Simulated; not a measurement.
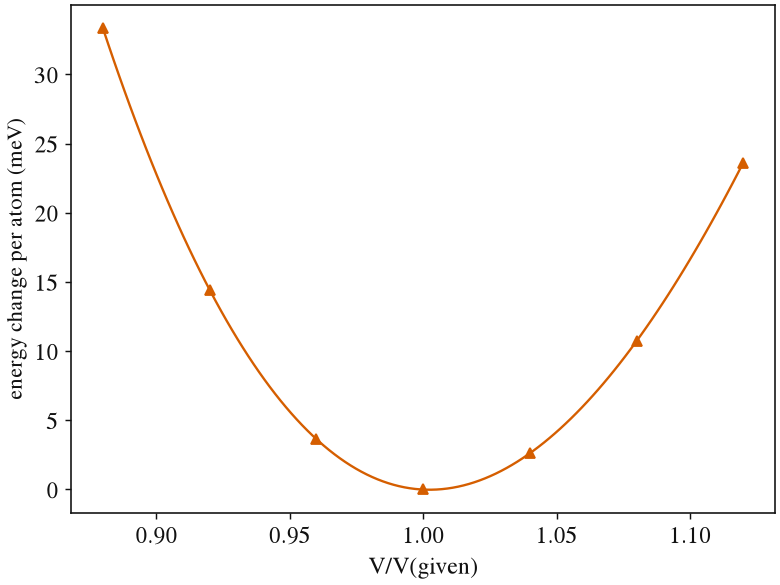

The figure shows the energy change per atom against V/V(given).

Method: plane-wave DFT, scalar-relativistic PAW made under PBE with cores redone for the functional, no dispersion; the given relaxed cell is scaled uniformly, energy at zero smearing counts from the unscaled cell, pressure at the given Fermi-Dirac smearing is positive in compression. Level: r2SCAN, no spin polarisation.

For which of these solids was it computed?
A. Pt, P6_3/mmc (No. 194), 15.4 Å³/atom
B. Sr, P6/mmm (No. 191), 57.3 Å³/atom
C. Sn, Fm-3m (No. 225), 27.3 Å³/atom

Answer. B, Sr: energy change per atom from 0.00 meV to 33.33 meV, V0 57.4 Å³/atom, B0 10.9 GPa. The others give: Sn, energy change per atom from 0.00 meV to 75.52 meV, V0 27.29 Å³/atom, B0 49.6 GPa; Pt, energy change per atom from 0 meV to 237 meV, V0 15.34 Å³/atom, B0 268 GPa.

Timing: 21 timed runs behind this (r2SCAN equation of state) took 5 to 40 s of wall time each (median 26 s), on one thread of Intel Xeon Platinum 8259CL (Skylake/Cascade Lake). The hosts were shared, and the program was a development build.
